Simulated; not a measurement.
# How the conductance of TaN/GaN/Mo changes with thickness

How fast does the current through TaN/GaN/Mo fall with each added layer? The lower electrode is TaN rock salt(001), the upper one Mo bcc(001); the barrier is GaN rock salt(001) (non-polar). In the first transport cell, after relaxation, the nearest pair of electrode and barrier is N–Ga at 2.14 Å, along the normal, at the lower face and Mo–N at 2.10 Å, along the normal, at the upper one. All share a net of side 3.125 Å, which strains the lower electrode by +0.0 %, the upper one by -0.8 % and the barrier by +3.5 %, against typed lattice constants near PBE's. The first steps treat the bulk electrodes alone.

Method: PBE DFT, plane waves, PAW files, in the first sound run; inputs show where later runs differ.

### Step 1. Starting point

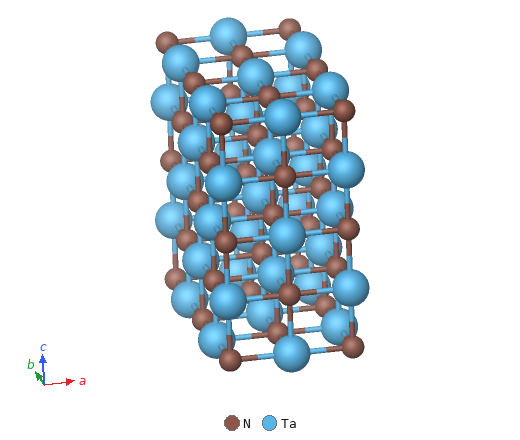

The cell as given, slightly off an axis (nitrogen brown, tantalum blue). 1×2×2 cells are drawn. This picture shows the conventional cell, with its axes. Some periodic images of atoms are drawn too.

### Step 2. Layer spacing of the electrode, 4 atoms, electrode TaN rock salt(001)

The electrode is held to the junction's net and relaxed along the normal; its spacing is used for the ideal lead layers.

Contents of input.yaml:

```yaml
crystal:
  lattice:
    - [3.125, 0.0, 0.0]
    - [0.0, 3.125, 0.0]
    - [0.0, 0.0, 4.4204078323]
  atoms:
    - { symbol: "N", position: [0.0, 0.0, 0.0] }
    - { symbol: Ta, position: [0.5, 0.5, 0.0] }
    - { symbol: "N", position: [0.5, 0.5, 0.5] }
    - { symbol: Ta, position: [0.0, 0.0, 0.5] }
kpoints:
  mp_grid: { grid: [12, 12, 7] }
scf:
  occupations: { method: fermi_dirac, width: 0.1 }
  max_iter: 150
hamiltonian:
  xc: pbe
relax:
  f_tol: 0.01
  max_steps: 40
  cell: { fix: [a, b, angles] }
```

Run with:

```sh
$ dft run input.yaml --threads 4 --pin off --max-ram 10240MiB --backend cpu --events-out ev --progress --plain --runs-dir out
```

Numbers of over 12 decimals in the logs are rounded to 6 here.

Log:

```text
Engine: dft, aarch64-unknown-linux-gnu
Pseudopotentials: kind: paw
Pseudopotential: N, paw, valence charge 5, recommended cutoff 420 eV (normal), N.paw
Pseudopotential: Ta, paw, valence charge 13, recommended cutoff 420 eV (normal), Ta.paw
Functional definition: PBE
  parameter kappa = 0.804
  parameter beta = 0.066725
  exchange = pbe_x(kappa = kappa, mu = beta*pi^2/3)
  correlation = pbe_c(beta = beta)
Crystal: 4 atoms, lattice volume = 43.168 Å³
Basis set: ecut = 420 eV, 855 PW (Γ), exchange–correlation on 48×48×60 points (8 copies of the dense FFT grid, shifted against one another)
Bands: 22, of which v1, the nominal top of the filled ones, is band 18 counted from 1 (17 counted from 0)
Symmetry: 32 space group operations
Space group: I4/mmm (ITA 139), of the structure as read, at distance tolerance 3.5e-5 Å
k-points: 112 of 1008
Non-local potential: N, projectors of the file, l = 0: 2, l = 1: 2, l = 2: 1
Non-local potential: Ta, projectors of the file, l = 0: 3, l = 1: 2, l = 2: 2, l = 3: 1
PAW form: soft (Blöchl's): semilocal exchange-correlation on the pseudo side does not see the compensation charge
PAW one-centre angular grid: N, 110 points (default); XC on 64 Gauss nodes
PAW one-centre angular grid: Ta, 590 points (default); XC on 64 Gauss nodes
Initial density: superposition of atomic densities (neutral atoms: chi_scale 0, normalization atom), corrected by the library's trained network
Initial wavefunctions: pseudopotential atomic-orbital guess
Functional: x = pbe(κ = 0.804, μ = 0.219515), c = pbe(β = 0.066725)
SCF iter   1: F=—  HF=-20635.868165 eV  |F-HF|=—  |Δ(HF+E_count)|=         —  Δρ=1.76e-3  dr2=6.61e-4  ethr=1.77e-3  ⟨swp⟩=5.3  Hψ=23304  notcnv=0  defer=2
automatic band count: the SCF goes on with 26 bands, as 22 were too few: the levels above may hold too much charge
preconditioner: auto → Kerker (q_TF=auto, 2.647 Å⁻¹)  [metal: Δε(μ)=0.046 eV  Ē_g=10.902 eV  σ=0.100 eV  W_gap=0.11  n_scr=14 (ndim 8)  ℏωp=25.3 eV  f_vac=0.000  D(μ)=1.76/eV (n_scr^D=14)]
SCF iter   2: F=—  HF=-20635.868050 eV  |F-HF|=—  |Δ(HF+E_count)|=   1.16e-4  Δρ=9.59e-4  dr2=1.48e-4  ethr=1.84e-6  ⟨swp⟩=2.3  Hψ=5604  notcnv=0
SCF iter   3: F=—  HF=-20635.868287 eV  |F-HF|=—  |Δ(HF+E_count)|=   2.37e-4  Δρ=1.75e-4  dr2=9.22e-6  ethr=4.11e-7  ⟨swp⟩=2.0  Hψ=3763  notcnv=0
SCF iter   4: F=—  HF=-20635.868494 eV  |F-HF|=—  |Δ(HF+E_count)|=   2.07e-4  Δρ=5.89e-5  dr2=8.92e-7  ethr=2.56e-8  ⟨swp⟩=2.2  Hψ=4466  notcnv=0
iter 5 did not close the SCF: its close was put off for the readings that it lacked (scf_convergence_deferred on its scf_iter line)
SCF iter   5: F=-20635.868494 eV  HF=-20635.868494 eV  |F-HF|=7.43e-9  |Δ(HF+E_count)|=   5.12e-8  Δρ=7.04e-6  dr2=8.85e-9  ethr=2.48e-9  ⟨swp⟩=2.4  Hψ=4828  notcnv=0
SCF iter   6: F=-20635.868494 eV  HF=-20635.868494 eV  |F-HF|=4.04e-10  |Δ(HF+E_count)|=   8.77e-9  Δρ=1.87e-6  dr2=5.64e-10  ethr=2.46e-11  ⟨swp⟩=2.0  Hψ=8816  notcnv=0
SCF 1 converged in 6 iterations: F = -20635.868494 eV  dr2 = 5.64e-10
  greatest PAW one-centre occupation: 0.999 electrons in one spin orbital (limit 2), on the Ta atom at site 3 (counted from 0), in its partial waves of l = 0
relax step   1: F+E_penalty+E_count = -20635.86849367 eV  Δ(F+E_penalty+E_count) = +0.000e0 eV  max|allowed force component| = 4.758e-30 eV/Å  Δτ_max = 0.0000 Å  P = -0.518 GPa  Ω = 43.168 Å³  fix = [a, b, alpha, beta, gamma]  reactions: a -0.598, b -0.598 GPa  (6 SCF iters, dr2 threshold 1.00e-7 eV, accepted)
Crystal: 4 atoms, lattice volume = 43.145 Å³
Bands: 26, of which v1, the nominal top of the filled ones, is band 18 counted from 1 (17 counted from 0)
Initial density: handed on by an earlier stage of this run
Initial wavefunctions: those handed on with the density
iter 1 solved again at ethr=1.81e-8 eV; its pass at ethr=3.10e-3 eV (dr2=6.52e-6 eV) is discarded
SCF iter   1: F=—  HF=-20635.868380 eV  |F-HF|=—  |Δ(HF+E_count)|=         —  Δρ=1.54e-4  dr2=7.58e-6  ethr=1.81e-8  ⟨swp⟩=2.0  Hψ=13217  notcnv=0
preconditioner: auto → Kerker (q_TF=auto, 2.647 Å⁻¹)  [metal: Δε(μ)=0.047 eV  Ē_g=10.913 eV  σ=0.100 eV  W_gap=0.12  n_scr=14 (ndim 8)  ℏωp=25.3 eV  f_vac=0.000  D(μ)=1.75/eV (n_scr^D=14)]
SCF iter   2: F=—  HF=-20635.868589 eV  |F-HF|=—  |Δ(HF+E_count)|=   2.09e-4  Δρ=8.47e-5  dr2=2.40e-6  ethr=1.81e-8  ⟨swp⟩=2.0  Hψ=4362  notcnv=0
iter 3 did not close the SCF: its close was put off for the readings that it lacked (scf_convergence_deferred on its scf_iter line)
SCF iter   3: F=-20635.868588 eV  HF=-20635.868588 eV  |F-HF|=9.64e-9  |Δ(HF+E_count)|=   8.48e-7  Δρ=1.32e-5  dr2=3.94e-8  ethr=6.65e-9  ⟨swp⟩=2.1  Hψ=3785  notcnv=0
iter 4 did not close the SCF: its close was put off for the readings that it lacked (scf_convergence_deferred on its scf_iter line)
SCF iter   4: F=-20635.868588 eV  HF=-20635.868588 eV  |F-HF|=1.22e-9  |Δ(HF+E_count)|=  1.31e-10  Δρ=2.93e-6  dr2=3.09e-9  ethr=1.09e-10  ⟨swp⟩=2.2  Hψ=4152  notcnv=0
iter 5 did not close the SCF: its close was put off for the readings that it lacked (scf_convergence_deferred on its scf_iter line)
SCF iter   5: F=-20635.868588 eV  HF=-20635.868588 eV  |F-HF|=1.82e-11  |Δ(HF+E_count)|=  3.71e-10  Δρ=6.99e-7  dr2=9.16e-11  ethr=8.60e-12  ⟨swp⟩=2.5  Hψ=4427  notcnv=0
SCF iter   6: F=-20635.868588 eV  HF=-20635.868588 eV  |F-HF|=3.64e-12  |Δ(HF+E_count)|=  2.91e-11  Δρ=7.76e-8  dr2=1.64e-12  ethr=1.00e-12  ⟨swp⟩=1.0  Hψ=6272  notcnv=0
SCF 2 converged in 6 iterations: F = -20635.868588 eV  dr2 = 1.64e-12
relax step   2: F+E_penalty+E_count = -20635.86858816 eV  Δ(F+E_penalty+E_count) = -9.449e-5 eV  max|allowed force component| = 8.197e-30 eV/Å  Δτ_max = 0.0000 Å  P = -0.341 GPa  Ω = 43.145 Å³  energy of the carried Pulay correction = +7.134e-5 eV  fix = [a, b, alpha, beta, gamma]  reactions: a -0.529, b -0.529 GPa  (6 SCF iters, dr2 threshold 3.19e-7 eV, accepted)
Initial wavefunctions: pseudopotential atomic-orbital guess (no wavefunctions were taken with the density)
iter 1 solved again at ethr=3.68e-8 eV; its pass at ethr=3.10e-3 eV (dr2=1.33e-5 eV) is discarded
SCF iter   1: F=—  HF=-20635.868348 eV  |F-HF|=—  |Δ(HF+E_count)|=         —  Δρ=1.29e-5  dr2=2.88e-8  ethr=3.68e-8  ⟨swp⟩=3.5  Hψ=20157  notcnv=0
preconditioner: auto → Kerker (q_TF=auto, 2.647 Å⁻¹)  [metal: Δε(μ)=0.048 eV  Ē_g=10.912 eV  σ=0.100 eV  W_gap=0.12  n_scr=14 (ndim 8)  ℏωp=25.3 eV  f_vac=0.000  D(μ)=1.75/eV (n_scr^D=14)]
SCF iter   2: F=—  HF=-20635.868558 eV  |F-HF|=—  |Δ(HF+E_count)|=   2.10e-4  Δρ=5.01e-6  dr2=5.08e-9  ethr=7.99e-11  ⟨swp⟩=3.1  Hψ=5810  notcnv=0
SCF iter   3: F=—  HF=-20635.868558 eV  |F-HF|=—  |Δ(HF+E_count)|=  8.73e-10  Δρ=3.41e-6  dr2=2.24e-9  ethr=1.41e-11  ⟨swp⟩=1.0  Hψ=2912  notcnv=0
SCF iter   4: F=—  HF=-20635.868558 eV  |F-HF|=—  |Δ(HF+E_count)|=  8.08e-10  Δρ=8.46e-7  dr2=1.50e-10  ethr=6.23e-12  ⟨swp⟩=2.3  Hψ=3931  notcnv=0
SCF iter   5: F=—  HF=-20635.868558 eV  |F-HF|=—  |Δ(HF+E_count)|=  2.55e-11  Δρ=5.37e-7  dr2=5.57e-11  ethr=1.00e-12  ⟨swp⟩=1.0  Hψ=2912  notcnv=0
iter 6 did not close the SCF: its close was put off for the readings that it lacked (scf_convergence_deferred on its scf_iter line)
SCF iter   6: F=-20635.868558 eV  HF=-20635.868558 eV  |F-HF|=1.09e-11  |Δ(HF+E_count)|=  1.09e-11  Δρ=3.25e-7  dr2=1.96e-11  ethr=1.00e-12  ⟨swp⟩=1.0  Hψ=2912  notcnv=0
iter 7 did not close the SCF: its close was put off for the readings that it lacked (scf_convergence_deferred on its scf_iter line)
SCF iter   7: F=-20635.868558 eV  HF=-20635.868558 eV  |F-HF|=3.64e-12  |Δ(HF+E_count)|=  2.18e-11  Δρ=1.22e-7  dr2=2.59e-12  ethr=1.00e-12  ⟨swp⟩=1.0  Hψ=2912  notcnv=0
iter 8 did not close the SCF: its close was put off for the readings that it lacked (scf_convergence_deferred on its scf_iter line)
SCF iter   8: F=-20635.868558 eV  HF=-20635.868558 eV  |F-HF|=0.00e0  |Δ(HF+E_count)|=  3.64e-12  Δρ=6.05e-9  dr2=6.81e-15  ethr=1.00e-12  ⟨swp⟩=1.0  Hψ=2912  notcnv=0
iter 9 did not close the SCF: its close was put off for the readings that it lacked (scf_convergence_deferred on its scf_iter line)
SCF iter   9: F=-20635.868558 eV  HF=-20635.868558 eV  |F-HF|=0.00e0  |Δ(HF+E_count)|=  3.64e-12  Δρ=6.08e-9  dr2=7.57e-15  ethr=1.00e-12  ⟨swp⟩=1.0  Hψ=2912  notcnv=0
SCF iter  10: F=-20635.868558 eV  HF=-20635.868558 eV  |F-HF|=7.28e-12  |Δ(HF+E_count)|=  7.28e-12  Δρ=7.48e-10  dr2=2.49e-16  ethr=1.00e-12  ⟨swp⟩=1.2  Hψ=6305  notcnv=0
SCF 3 converged in 10 iterations: F = -20635.868558 eV  dr2 = 2.49e-16
relax step   3: F+E_penalty+E_count = -20635.86855814 eV  Δ(F+E_penalty+E_count) = +3.002e-5 eV  max|allowed force component| = 9.392e-30 eV/Å  Δτ_max = 0.0000 Å  P = -0.343 GPa  Ω = 43.145 Å³  fix = [a, b, alpha, beta, gamma]  reactions: a -0.530, b -0.530 GPa  stress off target by 3.15e-2 GPa on what of the cell is left free  SCF on the basis re-selected at this cell (its energy is not comparable with the rows above)  (10 SCF iters)
basis re-selected at this cell: Δ(F+E_penalty+E_count) = +3.002e-5 eV, ΔP = -0.002 GPa vs the last step (what re-selecting the basis moved, of the pressure what is left beyond the Pulay correction that the steps carried, after the strain that the cell walked since its last selection, with what the two solves' SCF thresholds leave and, on support functions, any second-order correction that the steps lacked; it is no m [...]
SCF converged after 10 iterations
Free energy (F): -20635.868558 eV
Harris-Foulkes:  -20635.868558 eV  (|F-HF|=7.28e-12)
Internal energy: -20635.812468 eV  (E = F + TS)
E sigma→0 (E₀):  -20635.840513 eV
Entropy (-TS):   -0.056090 eV (-14.022 meV/atom)
Fermi energy:    21.345386 eV
--- Per-component energies (eV) ---
  E_band       = -99.198068
  E_kinetic    = 1000.670695
  E_local      = -1185.976717  (includes V_loc(G=0)·N_el)
  E_nonlocal   = 119.610761
  E_hartree    = 398.208884
  E_xc         = -559.861251
  E_vxc        = -564.775856  (∫ρ·V_xc dr)
  E_paw        = -17048.425811  (= ΣΔE_a)
  E_vpaw       = -265.145031  (= ΣTr[D̂ρ^β])
  E_aug_tail   = 0.000313  (compensation charges beyond the density's cutoff)
  E_ewald      = -3360.039343
  E_smearing   = -0.056090  (= −TS)
  E_closure    = 0.000000  (closes the sum)
  Σ components = -20635.868558   (vs F -20635.868558, Δ=0.00e0)
--- Forces (eV/Å), atoms counted from 1 ---
  atom   1  N      0.00000000    -0.00000000     0.00000000
  atom   2  Ta     0.00000000    -0.00000000     0.00000000
  atom   3  N      0.00000000     0.00000000     0.00000000
  atom   4  Ta     0.00000000    -0.00000000    -0.00000000
  max |Σ_I F_I| component: 2.49e-29 eV/Å
--- Stress (GPa, compression-positive) ---
       -0.530252       0.000000       0.000000
        0.000000      -0.530252       0.000000
        0.000000       0.000000       0.031540
  P = ⅓ Tr σ = -0.3430 GPa (-3.430 kbar)
--- Relaxed structure (2 steps of the walk, 2 accepted, 1 SCFs on fresh bases) ---
  F+E_penalty+E_count = -20635.86855814 eV   max|allowed force component| = 9.392e-30 eV/Å   (the final SCF, on the basis selected at the relaxed cell)
  cell:  # Å, volume = 43.1450 Å³
    - [3.125, 0.0, 0.0]
    - [0.0, 3.125, 0.0]
    - [0.0, 0.0, 4.418050]
  atoms:
    - { symbol: N, position: [0.0, 0.0, 0.0] }
    - { symbol: Ta, position: [0.5, 0.5, 0.0] }
    - { symbol: N, position: [0.5, 0.5, 0.500000] }
    - { symbol: Ta, position: [0.0, 0.0, 0.500000] }
```

Elapsed: 5.1 s, on 4 threads of Arm Neoverse V1, shared host; peak memory 0.41 GiB; 19 s of CPU time.

Little changed from the start: no atom moved by 0.005 Å and no cell edge by 0.1 %.

This step gave:

```yaml
free_energy: -20635.8686 eV
fermi_energy: 21.35 eV
pressure: -0.3430 GPa
```

### Step 3. The strained electrode, 2 atoms, electrode Mo bcc(001)

System of this step: Mo. It takes space group I4/mmm (No. 139, tetragonal). Conventional cell: a = 3.125 Å, b = 3.125 Å, c = 3.167 Å, α = 90.00°, β = 90.00°, γ = 90.00°. Nearest to Mo lie 8 Mo at 2.72 Å.

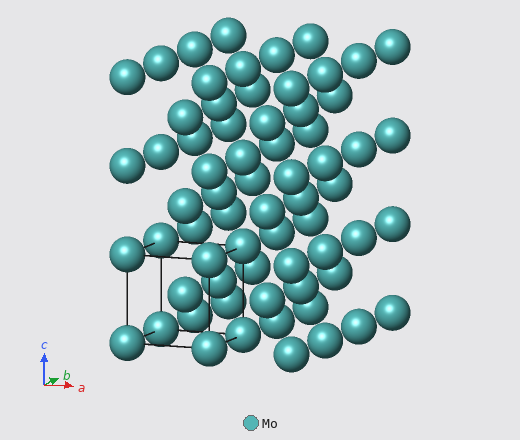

The cell of this step (molybdenum teal). 2×3×3 cells are drawn. Some periodic images of atoms are drawn too.

The electrode is held to the junction's net and relaxed along the normal; its spacing is used for the ideal lead layers.

input.yaml, the sections that differ from step 2:

```yaml
crystal:
  lattice:
    - [3.125, 0.0, 0.0]
    - [0.0, 3.125, 0.0]
    - [0.0, 0.0, 3.1675]
  atoms:
    - { symbol: Mo, position: [0.0, 0.0, 0.0] }
    - { symbol: Mo, position: [0.5, 0.5, 0.5] }
kpoints:
  mp_grid: { grid: [12, 12, 10] }
# scf, hamiltonian, relax: as in step 2
```

Log:

```text
[...]
Crystal: 2 atoms, lattice volume = 30.933 Å³
Basis set: ecut = 420 eV, 619 PW (Γ), exchange–correlation on 48×48×48 points (8 copies of the dense FFT grid, shifted against one another)
Bands: 18, of which v1, the nominal top of the filled ones, is band 14 counted from 1 (13 counted from 0)
Symmetry: 32 space group operations
[...]
k-points: 168 of 1440
[...]
SCF iter   1: F=—  HF=-9912.052010 eV  |F-HF|=—  |Δ(HF+E_count)|=         —  Δρ=3.02e-3  dr2=1.30e-3  ethr=1.77e-3  ⟨swp⟩=5.1  Hψ=13359  notcnv=0
[...]
SCF iter   6: F=-9912.051850 eV  HF=-9912.051850 eV  |F-HF|=2.87e-8  |Δ(HF+E_count)|=   1.67e-7  Δρ=1.40e-5  dr2=3.37e-8  ethr=3.57e-10  ⟨swp⟩=4.0  Hψ=10476  notcnv=0
SCF 1 converged in 6 iterations: F = -9912.051850 eV  dr2 = 3.37e-8
[...]
relax step   1: F+E_penalty+E_count = -9912.05184968 eV  Δ(F+E_penalty+E_count) = +0.000e0 eV  max|allowed force component| = 3.155e-30 eV/Å  Δτ_max = 0.0000 Å  P = +5.631 GPa  Ω = 30.933 Å³  fix = [a, b, alpha, beta, gamma]  reactions: a +7.101, b +7.101 GPa  (6 SCF iters, dr2 threshold 1.00e-7 eV, accepted)
Crystal: 2 atoms, lattice volume = 31.499 Å³
[...]
SCF iter   6: F=-9912.046094 eV  HF=-9912.046094 eV  |F-HF|=1.82e-12  |Δ(HF+E_count)|=  3.20e-10  Δρ=2.93e-7  dr2=8.22e-12  ethr=3.58e-12  ⟨swp⟩=1.1  Hψ=8827  notcnv=0
SCF 2 converged in 6 iterations: F = -9912.046094 eV  dr2 = 8.22e-12
relax step   2: F+E_penalty+E_count = -9912.04609395 eV  Δ(F+E_penalty+E_count) = +5.756e-3 eV  max|allowed force component| = 6.903e-31 eV/Å  Δτ_max = 0.0000 Å  P = +0.799 GPa  Ω = 31.499 Å³  energy of the carried Pulay correction = -1.744e-4 eV  fix = [a, b, alpha, beta, gamma]  (6 SCF iters, dr2 threshold 2.00e-7 eV, rejected (line search))
Crystal: 2 atoms, lattice volume = 31.115 Å³
[...]
SCF iter   6: F=-9912.053247 eV  HF=-9912.053247 eV  |F-HF|=1.82e-12  |Δ(HF+E_count)|=  1.69e-10  Δρ=2.04e-7  dr2=3.74e-12  ethr=1.00e-12  ⟨swp⟩=5.8  Hψ=13426  notcnv=0
SCF 3 converged in 6 iterations: F = -9912.053247 eV  dr2 = 3.74e-12
relax step   3: F+E_penalty+E_count = -9912.05324732 eV  Δ(F+E_penalty+E_count) = -1.398e-3 eV  max|allowed force component| = 2.219e-30 eV/Å  Δτ_max = 0.0000 Å  P = +4.014 GPa  Ω = 31.115 Å³  energy of the carried Pulay correction = -5.653e-5 eV  fix = [a, b, alpha, beta, gamma]  reactions: a +6.081, b +6.081 GPa  (6 SCF iters, accepted)
[...]
relax step   4: F+E_penalty+E_count = -9912.05325275 eV  Δ(F+E_penalty+E_count) = -5.430e-6 eV  max|allowed force component| = 2.219e-30 eV/Å  Δτ_max = 0.0000 Å  P = +4.082 GPa  Ω = 31.107 Å³  energy of the carried Pulay correction = -5.411e-5 eV  fix = [a, b, alpha, beta, gamma]  reactions: a +6.124, b +6.124 GPa  (6 SCF iters, dr2 threshold 3.64e-8 eV, accepted)
[...]
SCF iter   8: F=-9912.053309 eV  HF=-9912.053309 eV  |F-HF|=1.82e-12  |Δ(HF+E_count)|=    0.00e0  Δρ=1.00e-10  dr2=1.22e-18  ethr=1.00e-12  ⟨swp⟩=1.0  Hψ=6732  notcnv=0
SCF 5 converged in 8 iterations: F = -9912.053309 eV  dr2 = 1.22e-18
relax step   5: F+E_penalty+E_count = -9912.05330920 eV  Δ(F+E_penalty+E_count) = -5.646e-5 eV  max|allowed force component| = 3.796e-30 eV/Å  Δτ_max = 0.0000 Å  P = +4.081 GPa  Ω = 31.107 Å³  fix = [a, b, alpha, beta, gamma]  reactions: a +6.123, b +6.123 GPa  stress off target by 4.04e-3 GPa on what of the cell is left free  SCF on the basis re-selected at this cell (its energy is not comparable with the rows above)  (8 SCF iters)
basis re-selected at this cell: Δ(F+E_penalty+E_count) = -5.646e-5 eV, ΔP = -0.001 GPa vs the last step (what re-selecting the basis moved, of the pressure what is left beyond the Pulay correction that the steps carried, after the strain that the cell walked since its last selection, with what the two solves' SCF thresholds leave and, on support functions, any second-order correction that the steps lacked; it is no m [...]
SCF converged after 8 iterations
Free energy (F): -9912.053309 eV
[...]
Internal energy: -9912.013444 eV  (E = F + TS)
E sigma→0 (E₀):  -9912.033377 eV
Entropy (-TS):   -0.039865 eV (-19.933 meV/atom)
Fermi energy:    21.238239 eV
[...]
--- Stress (GPa, compression-positive) ---
        6.122803      -0.000000       0.000000
       -0.000000       6.122803       0.000000
        0.000000       0.000000      -0.004039
  P = ⅓ Tr σ = 4.0805 GPa (40.805 kbar)
--- Band table (eV; the first three rows and the last of 168) ---
  k-point 0: bands = [... 10 lower, 15.7821, 19.7864, 19.7864, 20.0047, 22.7538, 23.0328, 25.1901, 25.2574]
  k-point 1: bands = [... 10 lower, 15.9150, 19.7855, 19.7855, 20.0993, 22.4628, 23.1174, 24.6792, 24.6792]
  k-point 2: bands = [... 10 lower, 16.4158, 19.8100, 19.8100, 20.3798, 21.6939, 23.3495, 23.5337, 23.5337]
  k-point 167: bands = [... 10 lower, 18.6319, 18.6319, 18.6319, 18.6319, 23.6066, 23.6066, 23.7677, 23.7677]
--- Relaxed structure (4 steps of the walk, 3 accepted, 1 SCFs on fresh bases) ---
[...]
cell:  # Å, volume = 31.1074 Å³
    - [3.125, 0, 0.0]
    - [0, 3.125, 0.0]
    - [0.0, 0.0, 3.185394]
  atoms:
    - { symbol: Mo, position: [0.0, 0.0, 0.0] }
    - { symbol: Mo, position: [0.5, 0.5, 0.5] }
```

Elapsed: 6.1 s, on 4 threads; peak memory 0.39 GiB; 23 s of CPU time.

Step by step:

```csv
step,energy less that of the first step (eV),largest force component (eV/Å),pressure (GPa),volume (Å³)
1,0.0000,0.0000,5.63,30.93
2,0.0058,0.0000,0.80,31.50
3,-0.0014,0.0000,4.01,31.12
4,-0.0014,0.0000,4.08,31.11
5*,-0.0015,0.0000,4.08,31.11
```

Relaxation steps marked * repeat the geometry before them on a plane-wave basis chosen anew for their cell, so energy and pressure can jump there. Relaxation step 2 was tried and not accepted.

Forces are held to the 32 operations that the run works with; a distortion that breaks them can't arise in this run.

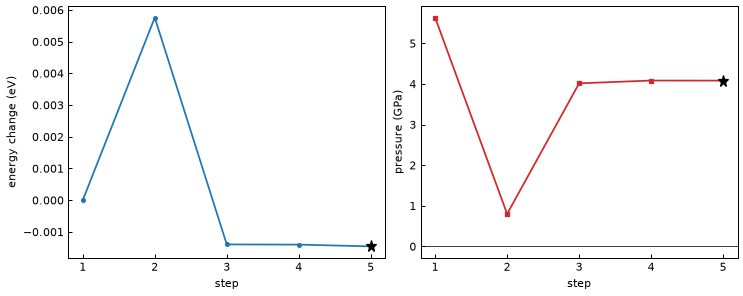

Energy and pressure along the relaxation. Stars mark steps on a basis chosen anew.

```csv
"conventional cell, symmetrised",before,after,change
a (Å),3.125,3.125,+0.0 %
b (Å),3.125,3.125,+0.0 %
c (Å),3.167,3.185,+0.6 %
volume (Å³/atom),15.47,15.55,+0.6 %
```

The relaxed structure:

```cif
data_structure
_symmetry_space_group_name_H-M 'P 1'
_symmetry_Int_Tables_number 1
_cell_length_a 3.1250
_cell_length_b 3.1250
_cell_length_c 3.1854
_cell_angle_alpha 90.000
_cell_angle_beta 90.000
_cell_angle_gamma 90.000
_cell_volume 31.11
loop_
_atom_site_label
_atom_site_type_symbol
_atom_site_fract_x
_atom_site_fract_y
_atom_site_fract_z
_atom_site_occupancy
Mo1 Mo 0.00000 0.00000 0.00000 1
Mo2 Mo 0.50000 0.50000 0.50000 1
```

Numbers from this step:

* free energy: -9912.0533 eV
* Fermi energy: 21.24 eV
* pressure: 4.081 GPa

[end of part 1 of 6]

[Logs are printed without paths, hosts, clocks, repeated set-up lines and the standing remarks that a program may print on its own settings, such as how far it seeks lower states.]

[Hosts, paths, dates, database ids (printed as entryN), source tags and the programs' standing remarks are cut or masked in the printed files.]
